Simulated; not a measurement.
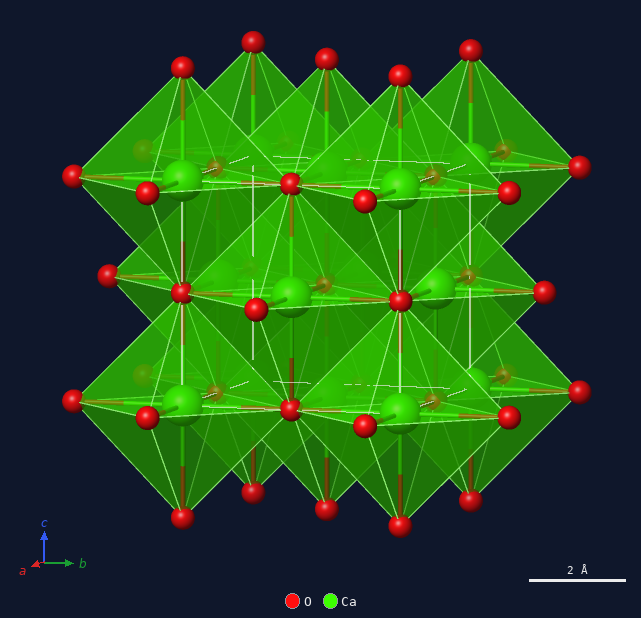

Polyhedral drawing of the structure, looking slightly off an axis. Atoms at the boundary of the drawn cell (a repeat of the simulation cell) (the box) are drawn once for each face, edge or corner they touch. Some neighbours outside the box are added.

CaO, a = 4.80 Å, b = 4.80 Å, c = 4.74 Å, α = 90.00°, β = 90.00°, γ = 90.00°.

Setup: DFT, HSE06, plane waves, PAW; a kinetic-energy cutoff of 420 eV, k-points about 0.38 Å⁻¹ apart, no spin polarisation.

### Is it a metal or an insulator at this level of theory?

An insulator at this level, with a gap of 5.27 eV, indirect; the smallest direct gap is 5.72 eV.

### Give the pressure and its sign.

The computed pressure is 1.5 GPa (compressed: it would expand). The stress isn't hydrostatic: its largest component is 2.7 GPa in size.

Starting structure: a structure type filled with these elements by a generator (whether the compound takes this form wasn't checked). The cell was then strained or its atoms displaced on purpose. It was run through an electronic-structure code as a DFT input.

The HSE06 single point behind this (2 atoms in its input) took 13 s (wall time) on 4 threads (processor not recorded). Launch command: `dft run input.yaml --threads 4 --pin off --max-ram 3686MiB --backend cpu --events-out ev --progress --plain --runs-dir out`. The program was a development build.
